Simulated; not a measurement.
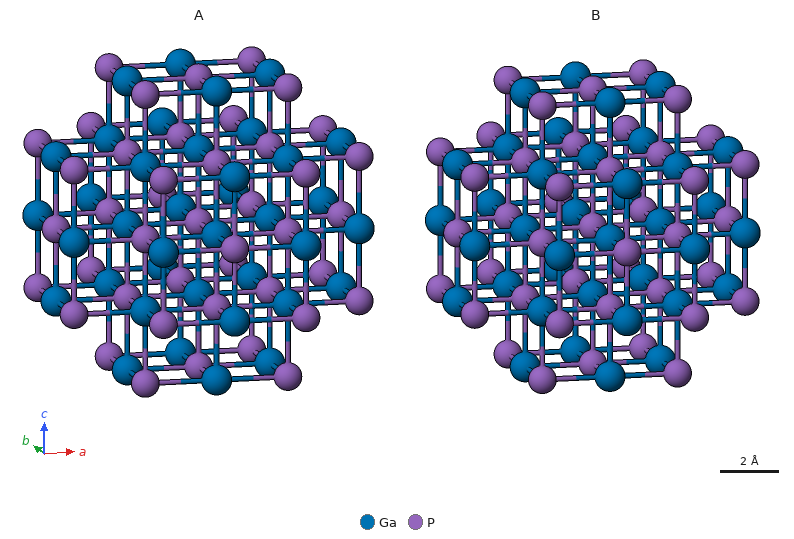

Two geometries of a crystal of GaP (built on the rocksalt type), drawn at one scale. One is the start of a relaxation, the other its converged end. A ball-and-stick model of the conventional cell (4 times the calculation's cell), seen slightly off an axis. Lengths and directions refer to the drawn axes.

Method: DFT, PBEsol, plane waves, PAW. Settings: plane-wave cutoff 420 eV; k-point mesh 8 × 8 × 8; occupations fermi dirac; smearing width 0.03 eV; no spin polarisation; cell and atoms relaxed; force threshold 0.01 eV/Å; at most 120 steps.

> Which one is relaxed?

Structure A is the relaxed one. After 4 accepted moves (6 points after the start) the energy has fallen by 0.291 eV per cell of the calculation. All forces vanish by symmetry, so only the cell relaxes. Pressure: 22.32 GPa at the start and 0.00 GPa at the end. At 2 points the geometry stayed and the basis and grid were re-selected for the new cell (energy shift of 3.0 meV per cell of the calculation at most each time). No atom moves by more than 0.005 Å relative to the cell. The drawn cell changes as follows: a = b = c 4.827 → 5.090 Å (+5.4 %); the volume changes by +17.2 %. Near-neighbour distances that change, for instance: Ga–P 2.414 → 2.545 Å. The space group stays Fm-3m (No. 225).

The PBEsol relaxation behind this (2 atoms in its input) took 2.7 s of wall time on 2 threads of AMD EPYC 7R13 (Zen 3), with a peak memory of 0.52 GiB. Launch command: `dft run input.yaml --threads 2 --pin off --max-ram 20275MiB --backend cpu --events-out ev --progress --plain --runs-dir out`. The host was shared, and the program was a development build.
